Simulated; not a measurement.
Here is a crystal structure:

```cif
data_structure
_symmetry_space_group_name_H-M 'P 1'
_symmetry_Int_Tables_number 1
_cell_length_a 3.5627
_cell_length_b 3.5627
_cell_length_c 6.4167
_cell_angle_alpha 90.000
_cell_angle_beta 90.000
_cell_angle_gamma 120.000
_cell_volume 70.53
loop_
_atom_site_label
_atom_site_type_symbol
_atom_site_fract_x
_atom_site_fract_y
_atom_site_fract_z
_atom_site_occupancy
Ti1 Ti 0.00000 0.00000 0.00000 1
Se1 Se 0.33333 0.66667 0.23670 1
Se2 Se 0.66667 0.33333 0.76330 1
```

> Summarise the structure in words.

Chemical formula TiSe2. The symmetry is that of P-3m1 (No. 164), on a primitive hexagonal lattice. The arrangement is known as cadmium iodide (CdI₂, 1T) type. With Z = 1, the cell contains 1 Ti, 2 Se. Around each Ti lie six Se in an octahedral arrangement at 2.56 Å. Around each Se lie three Ti in a trigonal pyramidal arrangement at 2.56 Å. The contacts within bonding distance build TiSe2 layers parallel to (001).

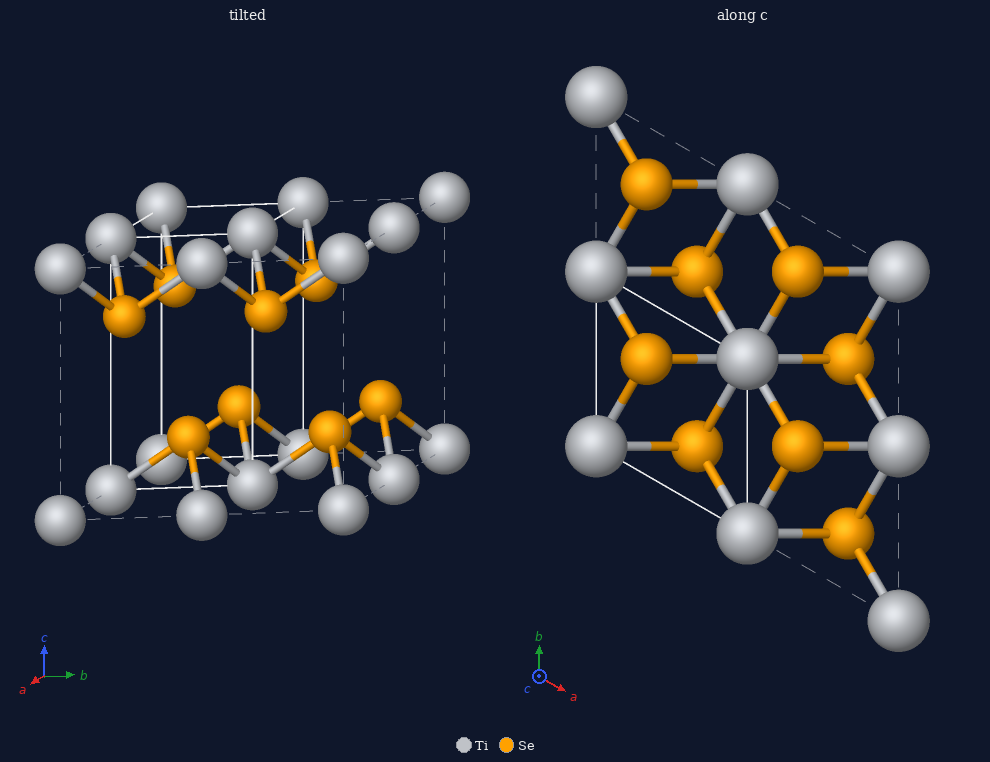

We look at a ball-and-stick model of the crystal slightly off an axis and along the c axis. The solid frame is a single conventional unit cell within a 2×2×1 block.

The model was built from a structure type known for this compound. It was relaxed at fixed volume with DFT r2SCAN, scalar-relativistic, plane waves, PAW.

Cost: the r2SCAN fixed-volume relaxation behind this (3 atoms in its input) took 19 s of wall time on 4 threads of AMD EPYC 7R43 (Zen 3), with a peak memory of 0.75 GiB. The command was `dft run input.yaml --threads 4 --pin off --max-ram 7168MiB --backend cpu --events-out ev --progress --plain --runs-dir out`. The host was shared with other jobs. The program was a development build.
